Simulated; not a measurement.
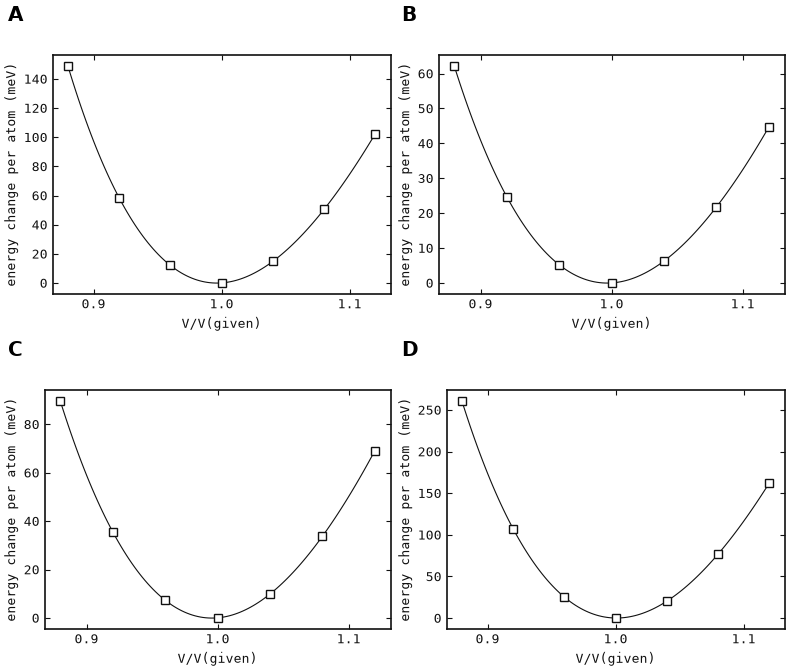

Each panel shows the energy change per atom against V/V(given) for one of these solids: Al, Im-3m (No. 229), 17.0 Å³/atom; Nb, Fd-3m (No. 227), 25.9 Å³/atom; Os, Pm-3m (No. 221), 16.7 Å³/atom; Rh, Fd-3m (No. 227), 21.0 Å³/atom.

Calculation: plane-wave DFT, scalar-relativistic PAW made under PBE with cores redone for the functional, no dispersion; the given relaxed cell is scaled uniformly, energy at zero smearing counts from the unscaled cell, pressure at the given Fermi-Dirac smearing is positive in compression. Level: PBE, no spin polarisation.

Which panel belongs to which solid?

Answer. A is Rh (energy change per atom from 0 meV to 149 meV, V0 20.91 Å³/atom, B0 130 GPa); B is Al (energy change per atom from 0.00 meV to 62.13 meV, V0 16.91 Å³/atom, B0 68.5 GPa); C is Nb (energy change per atom from 0.00 meV to 89.56 meV, V0 25.77 Å³/atom, B0 67.2 GPa); D is Os (energy change per atom from 0 meV to 261 meV, V0 16.74 Å³/atom, B0 270 GPa).

Timing: 28 timed runs behind this (PBE equation of state) took 1 to 5.2 s of wall time each (median 2.8 s), on one thread of Intel Xeon Platinum 8259CL (Skylake/Cascade Lake). The hosts were shared with other jobs. The program was a development build.
